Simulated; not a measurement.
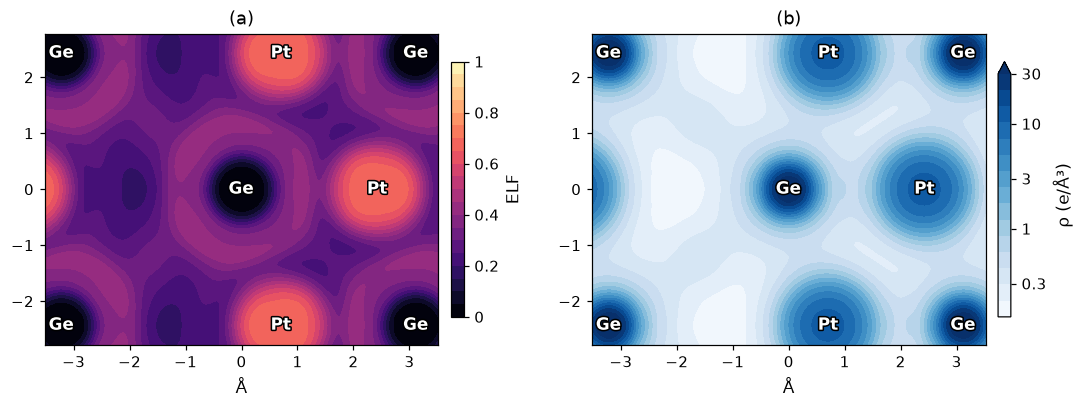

The picture shows: Ge2Pt3. (a) ELF; (b) valence electron density on the (110) plane of the conventional cell.

Space group P-4m2; a cell that goes back to a database of computed crystals (as listed there, or changed since), not necessarily the ambient phase; a generated structure, not necessarily the stable one; changed on purpose from its base cell (volume × 0.88, shape and atoms relaxed); computed pressure about 29 GPa in this cell.

Computed with DFT PBE, scalar-relativistic, plane waves, PAW.

Q: Interpret the plot.

A:
- The plane passes through Ge and Pt nuclei.
- Ge–Pt (2.42 Å): the density is about 0.57 e/Å³ at the midpoint; the ELF is about 0.40 at the midpoint.
- Ge–Pt (2.53 Å): the density is about 0.49 e/Å³ at the midpoint; the ELF is about 0.40 at the midpoint.
- Between the atoms the lowest density in this plane is 0.14 e/Å³.
- The features right at Pt lie inside the PAW spheres, where the map follows smoothed inner orbitals and isn't to be read closely.

Q: Does the calculation make it a metal, or give it a gap?

A: It is metallic or semimetallic at this level of theory: no gap opens.

Run time: the PBE fixed-volume relaxation behind this (5 atoms in its input) took 3.3 min (wall time) on one thread of Intel Xeon at 2.5 GHz (Skylake/Cascade Lake), with a peak memory of 0.47 GiB. The command was `dft run input.yaml --threads 1 --pin off --max-ram 2560MiB --backend cpu --events-out ev --progress --plain --runs-dir out`. The host was shared, and the program was a development build.
